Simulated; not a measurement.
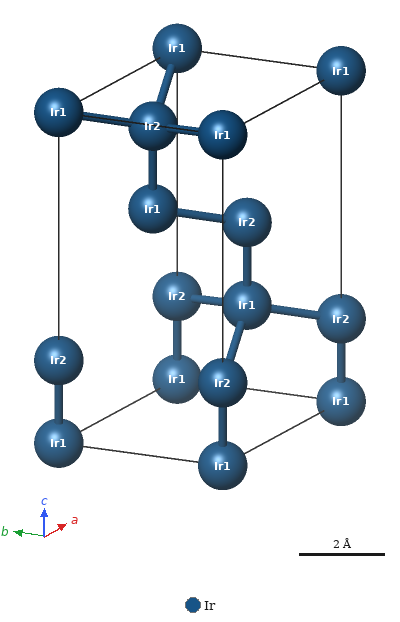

The structure (ball-and-stick view of the cell 3 times as large as that of the calculation, set on its symmetry axes, seen at an oblique angle; atoms are numbered from 1 in the order of the input). An atom can appear more than once, as a periodic image. Near neighbours in the periodic cell (some may lie outside the picture): Ir has 4 Ir at 2.31 to 2.44 Å.

## Mending a single-point calculation on Ir

System: Ir (R-3m, 2 atoms in the cell).
Method of the first run: DFT, PBE, all-electron LAPW.

Text and figures count atoms from 1; the logs count them from 0 in places.

**The input, the first run**
```yaml
crystal:
  lattice:
    - [-0.1113548921, 2.7281948571, 2.7281948571]
    - [2.7281948571, -0.1113548921, 2.7281948571]
    - [2.7281948571, 2.7281948571, -0.1113548921]
  atoms:
    - { symbol: Ir, position: [0.0, 0.0, 0.0] }
    - { symbol: Ir, position: [0.25, 0.25, 0.25] }
  symmetry: { detect: false }
kpoints:
  mp_grid: { grid: [12, 12, 12] }
scf:
  occupations: { method: fermi_dirac, width: 0.05 }
  convergence: { dr2_threshold: 1.0e-11 }
hamiltonian:
  xc: pbe
  pseudopotentials: { kind: all_electron, lapw: { basis_error: 0.00025 } }
output:
  forces: true
  stress: true
  eigenvalues: true
```

Launched with:
```bash
dft run input.yaml --threads 1 --pin off --max-ram 2048MiB --backend cpu --events-out ev --progress --plain --runs-dir out
```

Hardware: 1 thread of Arm Neoverse V2, 24 GiB of memory available, shared host.

**Output (the first run)**
```
LAPW: plane waves up to 11.321 Å⁻¹, error target 2.5e-4 eV per atom; small_component_spin mean_spin; Ir in spheres of 1.157 Å, 49 of its electrons in bands, Dirac shells [] (how accurate: hamiltonian.pseudopotentials.lapw.basis_error, Limitations)
Engine: dft, aarch64-unknown-linux-gnu
Pseudopotentials: kind: all_electron
Pseudopotential: Ir, LAPW, valence charge 49, lapw/all_electron/scalar/gaussian/Ir, Koelling and Harmon's equation, gaussian nucleus
Functional definition: PBE
  parameter kappa = 0.804
  parameter beta = 0.06672455060314922
  exchange = pbe_x(kappa = kappa, mu = beta*pi^2/3)
  correlation = pbe_c(beta = beta)
Error: memory limit exceeded: the `scf loop` phase needs 4.85 GiB against the run's memory maximum of 2.00 GiB; largest carriers: full-potential basis 1.75 GiB, full-potential states 1.52 GiB, wavefunctions 1.14 GiB, unmodelled-tail allowance 0.28 GiB, plane-wave basis 0.06 GiB; a smaller basis.ecutwfc or, where none is typed, a larger hamiltonian.pseudopotentials.lapw.basis_error lowers the `full-potential` rows, and so do fewer k-points and bands; a spill directory would not be enough: with 868 of 868 wavefunction blocks spilled the largest phase would still need 3.71 GiB
with nothing else changed it takes a maximum of at least 4.85 GiB, with nothing to spare, and 5.34 GiB leaves up to a tenth: --max-ram 5.34GiB where that set the maximum, else more of the term that did, and with no share typed, where 5.34 GiB is over 0.88 of the host's memory or its container's limit, a share of 0.88 or more that holds the maximum too (--max-ram-frac F), where one does; The budget is ten elevenths of this run's memory maximum, which was set by `override`, `--max-ram`. Only more of that lifts it, as far as the next of its terms, where there is one: `probe`, the memory found free on the host or within its container's limit (plus what this process already holds); `hard-limit-fraction`, `--max-ram-frac`'s share of the host's memory or its container's limit, at most the whole. Or run on fewer --threads (every phase holds memory for each worker), or reduce the deck (k-points, bands, cutoff, basis.xc_grid; a resume cannot: its deck is fixed); --dry-run prints the memory plan (there is none under scf.eigensolver.kind: dense, nor of a phonons: deck that is refused for the q-mesh of its integrals; under relax.cell it leaves out what runs after the relaxation; the manual's page Python interface lists what else it leaves out, under The engine at run.memory_plan())
```

**Diagnose this run and give a change of the input that cures it.**

Settings noted for this run: crystal.symmetry = {"detect": false}, scf.convergence.dr2_threshold = 1e-11. The program refused the input: “memory limit exceeded: the `scf loop` phase needs 4.85 GiB against the run's memory maximum of 2.00 GiB; largest carriers: full-potential basis 1.75 GiB, full-potential states 1.52 GiB, wavefunctions 1.14 GiB, unmodelled-tail allowance 0.28 GiB, plane-wave basis 0.06 GiB …”

A run of the same system that converges differs from this input as follows (lines with − go, lines with + come):
```diff
-  symmetry: { detect: false }
-  convergence: { dr2_threshold: 1.0e-11 }
```

**Output, shortened to warnings, some set-up lines, iterations and results (the second run)**
```
Basis set: ecut = 488.3483090597581 eV, 1049 PW (Γ), exchange–correlation at level 2
Symmetry: 12 space group operations
k-points: 189 of 1728
Initial density: superposition of atomic densities (chi_scale 0.1, normalization cell)
[...]
SCF iter   1: F=—  HF=-970049.957385 eV  |F-HF|=—  |Δ(HF+E_count)|=         —  Δρ=3.57e-2  dr2=3.58e-1  ethr=3.64e-4  ⟨swp⟩=2.6  Hψ=67103  notcnv=0
SCF iter   2: F=—  HF=-970049.872729 eV  |F-HF|=—  |Δ(HF+E_count)|=   8.47e-2  Δρ=6.94e-3  dr2=1.99e-2  ethr=2.03e-5  ⟨swp⟩=2.0  Hψ=56840  notcnv=0
SCF iter   3: F=—  HF=-970049.864554 eV  |F-HF|=—  |Δ(HF+E_count)|=   8.18e-3  Δρ=3.30e-3  dr2=4.95e-3  ethr=2.03e-5  ⟨swp⟩=3.0  Hψ=35610  notcnv=0
SCF iter   4: F=—  HF=-970049.852728 eV  |F-HF|=—  |Δ(HF+E_count)|=         —  Δρ=1.60e-3  dr2=1.31e-3  ethr=5.05e-6  ⟨swp⟩=2.0  Hψ=32254  notcnv=0
SCF iter   5: F=—  HF=-970049.851428 eV  |F-HF|=—  |Δ(HF+E_count)|=   1.30e-3  Δρ=2.67e-4  dr2=1.69e-5  ethr=1.34e-6  ⟨swp⟩=2.0  Hψ=32261  notcnv=0
SCF iter   6: F=—  HF=-970049.851316 eV  |F-HF|=—  |Δ(HF+E_count)|=   1.12e-4  Δρ=7.62e-5  dr2=2.11e-6  ethr=1.73e-8  ⟨swp⟩=3.0  Hψ=33362  notcnv=0
SCF iter   7: F=-970049.851315 eV  HF=-970049.851315 eV  |F-HF|=8.57e-8  |Δ(HF+E_count)|=   5.24e-7  Δρ=1.61e-5  dr2=4.46e-8  ethr=2.15e-9  ⟨swp⟩=3.0  Hψ=33703  notcnv=0
SCF 1 converged in 7 iterations: F = -970049.851315 eV  dr2 = 4.46e-8
SCF converged after 7 iterations
Free energy (F): -970049.851315 eV
Harris-Foulkes:  -970049.851315 eV  (|F-HF|=8.57e-8)
Internal energy: -970049.834564 eV  (E = F + TS)
E sigma→0 (E₀):  -970049.842940 eV
Entropy (-TS):   -0.016751 eV (-8.376 meV/atom)
Fermi energy:    19.406014 eV
--- Per-component energies (eV) ---
  E_band       = -14976.883956
  E_kinetic    = 1097652.908607
  E_xc         = -18946.671520
  E_electrostatic = -2048756.071650  (all electrons and nuclei)
  E_smearing   = -0.016751  (= −TS)
  E_closure    = 0.000000  (closes the sum)
  E_atoms      = -970033.486421  (free atoms, spherical and without spin; not in F)
  Σ components = -970049.851315   (vs F -970049.851315, Δ=0.00e0)
  Basis errors (estimates in eV, not in F): energy 1.0e-4 per atom: plane waves 9.4e-5 (5.7e-5 summed), levels above the bands 8.5e-119, relativity 3.0e-8, radial functions 8.8e-6, core shells 1.6e-10; eigenvalues (radial functions only) 1.9e-7; not estimated: angular momenta, meshes, grids; target …
--- Forces (eV/Å), atoms counted from 1 ---
  atom   1  Ir    -0.85848221    -0.85848221    -0.85848221
  atom   2  Ir     0.85848221     0.85848221     0.85848221
  max |Σ_I F_I| component: 2.22e-16 eV/Å
--- Stress (GPa, compression-positive) ---
        1.325285       5.760118       5.760118
        5.760118       1.325285       5.760118
        5.760118       5.760118       1.325285
  P = ⅓ Tr σ = 1.3253 GPa (13.253 kbar)
```

**The two runs side by side**

| quantity | the first run | the second run |
| --- | --- | --- |
| outcome | refused | converged |
| free energy per atom (eV) | – | −485024.9257 |
| pressure (GPa) | – | 1.33 |
| volume per atom (Å³) | – | 21.55 |
| largest force (eV/Å) | – | 1.487 |
| SCF iterations | – | 7 |
| irreducible k-points | – | 189 |
| plane waves at Γ | – | 1049 |

Notes on the second run: Spin–orbit coupling is left out, which matters for Ir.
